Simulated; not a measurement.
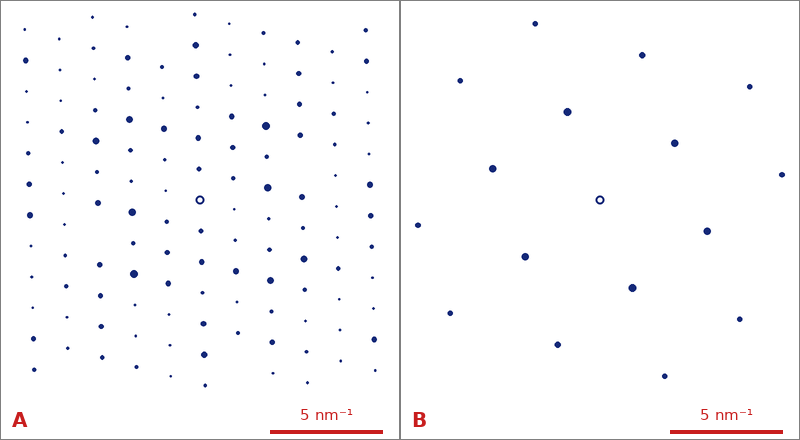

Kinematic electron diffraction patterns (200 kV, B = 0.5 Å², same scale, each along a low-index zone) of two structures of composition Cd, each relaxed at zero pressure with DFT PBE, scalar-relativistic, plane waves, PAW.

The structures (standard cells):
1. I4/mmm (No. 139), a = 3.978 Å, c = 2.947 Å, 2 atoms; generated start, possibly hypothetical
2. R-3m (No. 166), a = 7.533 Å, c = 21.550 Å (hexagonal axes), 36 atoms; generated start, possibly hypothetical

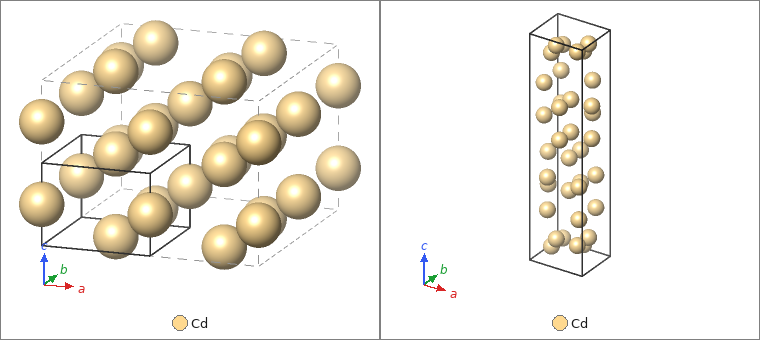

Drawings of the structures 1 to 2, from left to right (each may span several cells).

Which pattern belongs to which structure, and along which zone?

Answer. A is structure 2 along [100] or an equivalent direction: oblique net of 0 0 3 at d = 7.18 Å and 0 -1 1 (weak) at d = 6.24 Å, 73.2° apart (some points of this net are extinct or too weak to see). B is structure 1 along [100] or an equivalent direction: centred rectangular net of 0 1 1 at d = 2.37 Å and 0 -1 1 at d = 2.37 Å, 73.1° apart.

Which structure lies lowest at this level of theory, and by how much?

Answer. Structure 1 (I4/mmm, 23.31 Å³ an atom) is the lowest of these; structure 2 (R-3m, 29.42 Å³ an atom) lies about 150 meV an atom higher. These are static energies at 0 K; other structures, not shown, may lie lower still.

Of two timed runs behind this (PBE cell relaxation), the shorter took 1.7 min of wall time and the longer 3.9 min, on one thread (processor not recorded). The program was a development build.
